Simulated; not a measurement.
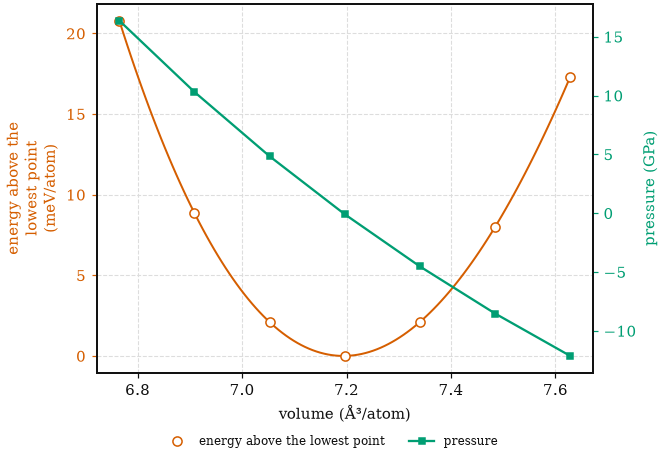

Caption: Energy above the lowest point and pressure against volume for B₂O₃, space group Pn-3m (No. 224) (one of a set of cubic test structures, which need not be the stable phase).

A third-order Birch–Murnaghan fit gives V0 = 7.19 Å³/atom, B0 = 234 GPa and B′ = 4.2. The energy above the lowest point is 20.8 meV/atom at volume 6.7649 Å³/atom and 17.3 meV/atom at 7.6284 Å³/atom; the lowest computed point is at volume 7.1966 Å³/atom (0.0 meV/atom), in a single well. The pressure falls from 16.4 GPa at volume 6.7649 Å³/atom to −12.1 GPa at 7.6284 Å³/atom, and changes sign near 7.19 Å³/atom.

Method: equation of state of a cubic crystal from periodic Kohn-Sham density functional theory without spin, third-order Birch-Murnaghan fit to the free energies; pressure corrected for the finite basis (development build). Level: PBE.

```
                setting          value
         structure type     cubic X2O3
          atoms in cell             10
     space group number            224
       lattice centring   simple cubic
                 k mesh       13×13×13
      occupation method    Fermi–Dirac
       occupation width     0.06123 eV
            wave cutoff         930 eV
               datasets  hand-made PAW
      density tolerance       1e-09 eV
                  bands             34
   density cutoff ratio              5
search for lower states        default
```

Keep in mind: cubic model structure, not the ambient form; modest k-mesh, values are not fully converged in k.
